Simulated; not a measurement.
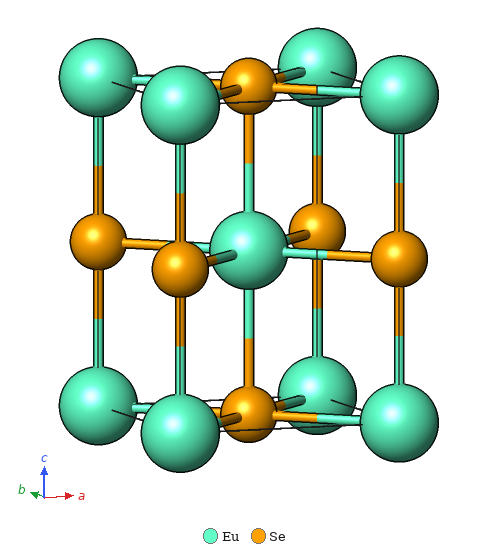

The figure gives a ball-and-stick picture of the atoms, viewed slightly off an axis. The wireframe shows the simulation cell.

```yaml
crystal:
  lattice:
    - [3.05366, 3.05366, 0.00000]
    - [-3.05366, 3.05366, 0.00000]
    - [0.00000, 0.00000, 6.10733]
  atoms:
    - { symbol: Eu, position: [0.00000, 0.00000, 0.00000] }
    - { symbol: Eu, position: [0.50000, 0.50000, 0.50000] }
    - { symbol: Se, position: [0.00000, 0.00000, 0.50000] }
    - { symbol: Se, position: [0.50000, 0.50000, 0.00000] }
```

The calculation used DFT, PAW plane waves, PBE+U, with 420 eV cutoff, k-point mesh 6×6×4, Gaussian smearing of 0.045 eV, U_eff = 4.29 eV on Eu f, collinear spins. The state is ferromagnetic.

> Give the Bader charge of each element.

Eu +1.36 e; Se -1.36 e.

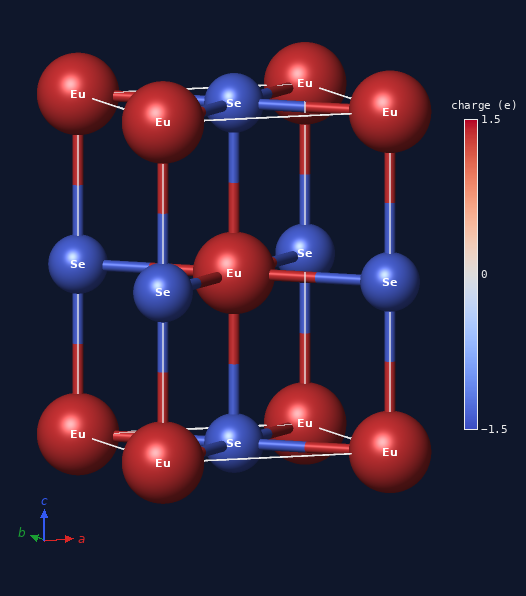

The atoms coloured by those charges.

Origin: a generated cell, made by putting these elements into a known structure type (the compound may or may not exist in this form); unrelaxed. The program was used for an electronic-structure calculation on it.

The run behind this (4 atoms in its input) took 41 s of wall time on one thread of Intel Xeon 6975P-C (Granite Rapids), with a peak memory of 1.3 GiB. Command: `dft run input.yaml --threads 1 --pin off --max-ram 2560MiB --backend cpu --events-out ev --progress --plain --runs-dir out`. The host was shared, and the program was a development build.
